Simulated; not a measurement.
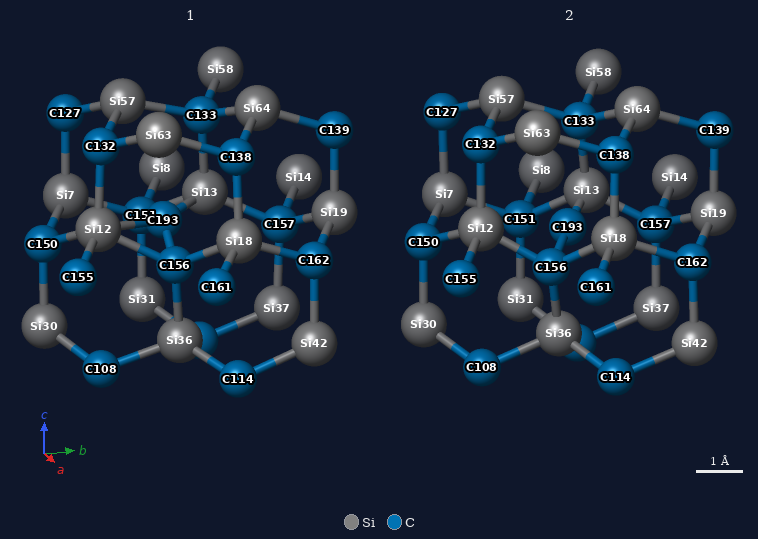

Two geometries of a defect cell of composition Si₉₆C₉₇, drawn at one scale. One is the start of a relaxation, the other its converged end. Style: ball-and-stick. Shown: the atoms within 4.2 Å of the atom that moves most (axes of the cell of the calculation (origin shifted)), slightly off an axis.

Theory: DFT, PBEsol, PAW, plane waves. Settings: plane-wave cutoff 420 eV; k-point mesh 1 × 1 × 1; mesh shifted by (0.25, 0.25, 0.25); no spin polarisation; atoms relaxed in a fixed cell; force threshold 0.03 eV/Å; at most 80 steps.

**Which geometry has the lower energy?**

Structure 1 is the relaxed one. The atom that moves furthest is a C atom (0.62 Å along [0 −2 1]). Largest moves by element: C 0.62 Å, Si 0.17 Å. The lattice vectors keep their values. Some distances before and after: C–Si 2.348 → 1.900 Å, C–Si 2.377 → 2.690 Å, C–Si 1.487 → 1.725 Å, C–C 1.548 → 1.380 Å. New near contacts form, among them: C–Si (2.35 → 1.90 Å). Among the angles between lasting bonds that change: Si–C–C 177.2° → 131.9°, C–Si–C 95.9° → 118.7°, Si–C–C 89.5° → 68.7°. After 8 geometry steps the energy has fallen by 7.136 eV per cell of the calculation. The largest force component goes from 14 to 0.02 eV/Å.

Time and hardware: the PBEsol relaxation behind this (193 atoms in its input) took 28 s (wall time) on one NVIDIA GB300 GPU, with 8 threads of Arm Neoverse V2. Command: `dft run in.yaml --threads 8 --pin off --max-ram 118750MiB --runs-dir r --events-out ev --progress --plain --backend cuda --devices 0,`. The host was shared, and the program was a development build.
